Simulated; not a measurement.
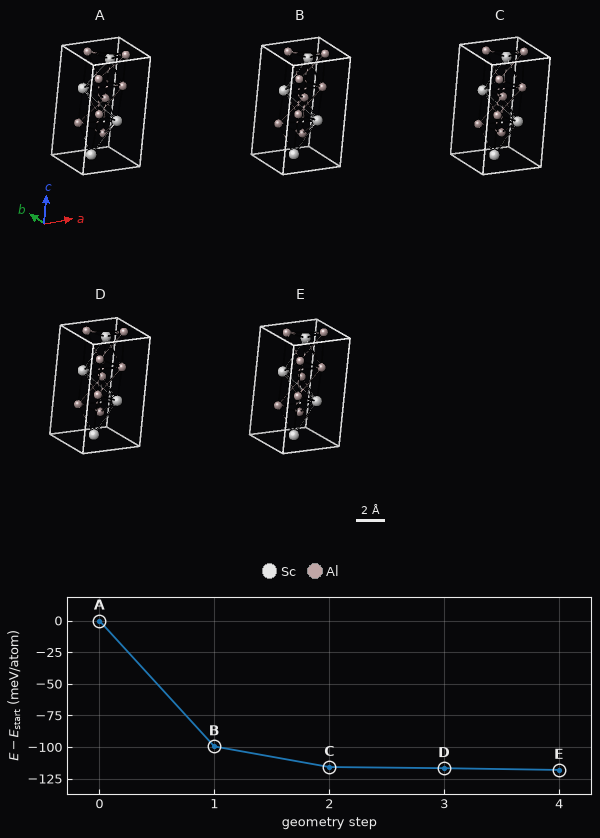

Frames of a relaxation of solid ScAl₂ (a generated structure, set up in P1) (coarse preliminary run), marked on the history of the run. A ball-and-stick model of the cell of the calculation, seen slightly off an axis.

The calculation used an electronic-structure code, DFT PBE, scalar-relativistic, plane waves, PAW. (plane-wave cutoff 420 eV; k-point mesh 6 × 4 × 4; occupations gaussian; smearing width 0.2 eV; no spin polarisation; cell and atoms relaxed; force threshold 0.025 eV/Å; at most 60 steps)

### What happens along the run?

The run was cut off at its time limit before the relaxation converged, so the last structure is only a point on the way. The atom that moves furthest relative to the cell is an Al atom (0.28 Å along [−1 3 3]). Largest moves by element: Al 0.28 Å, Sc 0.26 Å. The drawn cell changes as follows: a 4.506 → 4.414 Å (−2.0 %), b 5.735 → 5.910 Å (+3.0 %), c 8.864 → 8.874 Å (+0.1 %), α 102.7° → 104.8°, β 89.3° → 90.0°, γ 88.5° → 90.0°; the volume changes by +0.2 %. Among the contacts that change: Sc–Sc 3.783 → 3.300 Å, Sc–Sc 2.722 → 3.125 Å, Al–Al 2.504 → 2.872 Å, Al–Sc 3.123 → 3.482 Å. Within 0.06 Å the space group is P1 at the start and Cmcm at the end; at a tighter tolerance it can be lower. After 4 geometry steps the energy has fallen by 118 meV per atom. Largest force component: 2 eV/Å at the start, 0.08 eV/Å at the end. Pressure: 2.66 GPa at the start and 0.25 GPa at the end. From step 0 to 1: Sc atoms move most (0.19 Å), volume −0.9 %, energy −99.4 meV per atom. From step 1 to 2: an Al atom moves most (0.14 Å), volume +2.4 %, energy −16.3 meV per atom. From step 2 to 3: Sc and Al atoms move most (0.04 Å), volume −0.3 %, energy −0.9 meV per atom. From step 3 to 4: Al atoms move most (0.05 Å), volume −0.9 %, energy −1.4 meV per atom.

| step | E − E(0), meV/atom | largest force component, eV/Å | pressure, GPa | volume, Å³/atom |
| --- | --- | --- | --- | --- |
| 0 | 0.00 | 2.0407 | 2.66 | 18.618 |
| 1 | -99.44 | 0.7478 | 1.67 | 18.442 |
| 2 | -115.74 | 0.1007 | -0.59 | 18.876 |
| 3 | -116.67 | 0.0869 | -0.28 | 18.818 |
| 4 | -118.05 | 0.0800 | 0.25 | 18.650 |

The PBE cell relaxation behind this (12 atoms in its input) was stopped at its time limit after 9.3 min of wall time on one thread of Intel Xeon at 2.5 GHz (Skylake/Cascade Lake), with a peak memory of 0.7 GiB. The command was `dft run input.yaml --threads 1 --pin off --max-ram 2560MiB --backend cpu --events-out ev --progress --plain --runs-dir out`. The host was shared, and the program was a development build.
